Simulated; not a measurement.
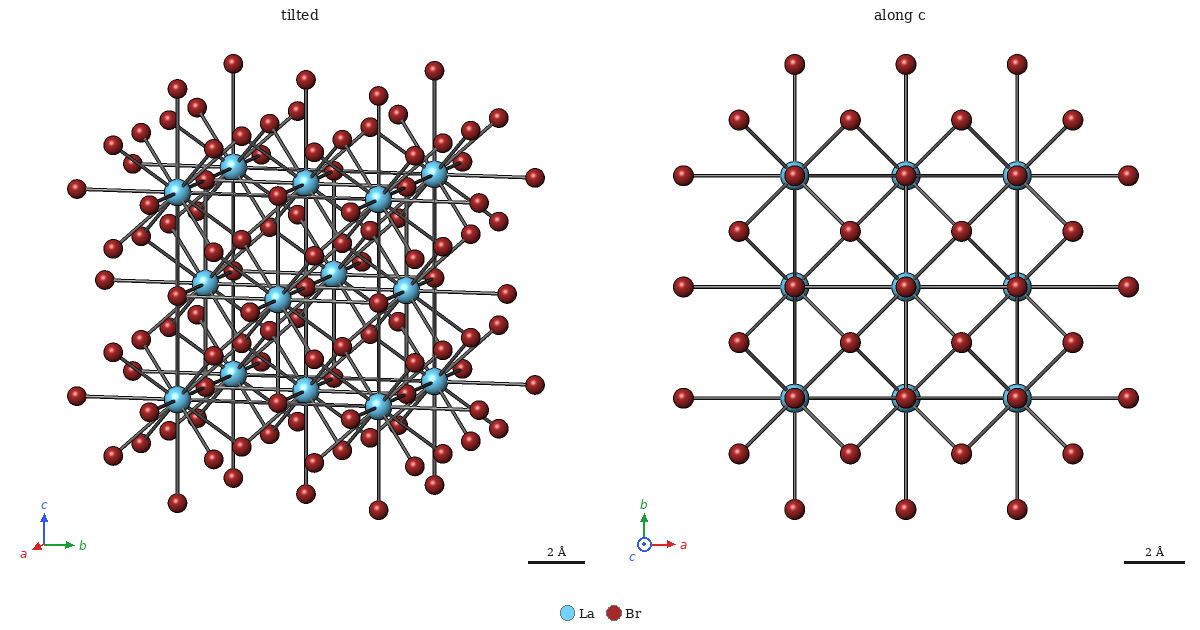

Structure drawing (ball-and-stick), viewed slightly off an axis and along the c axis. Lines trace the edges of the conventional unit cell. Some neighbours outside the box are added.

LaBr₃, space group Fm-3m (No. 225), a = 7.48 Å, b = 7.48 Å, c = 7.48 Å, α = 90.00°, β = 90.00°, γ = 90.00°.

Results below were computed with an electronic-structure code, DFT PBEsol, scalar-relativistic, plane waves, PAW; the settings were an energy cutoff of 420 eV, k-points about 0.18 Å⁻¹ apart, Gaussian smearing of 0.05 eV, no spin polarisation.

Predict the gap.

Answer. A semiconductor at this level, with a gap of 1.96 eV on the k-mesh (the true edges may lie between mesh points, so the gap can be somewhat smaller).

Would the cell expand or shrink if it could?

Answer. The computed pressure is -1.1 GPa (stretched: it would shrink).

Starting structure: a structure type filled with these elements by a generator (whether the compound takes this form wasn't checked). The cell was then strained or its atoms displaced on purpose. The program was used for an electronic-structure calculation on it.

Timing: the PBEsol single point behind this (4 atoms in its input) needed 0.85 s on 4 threads (processor not recorded). The program was a development build.
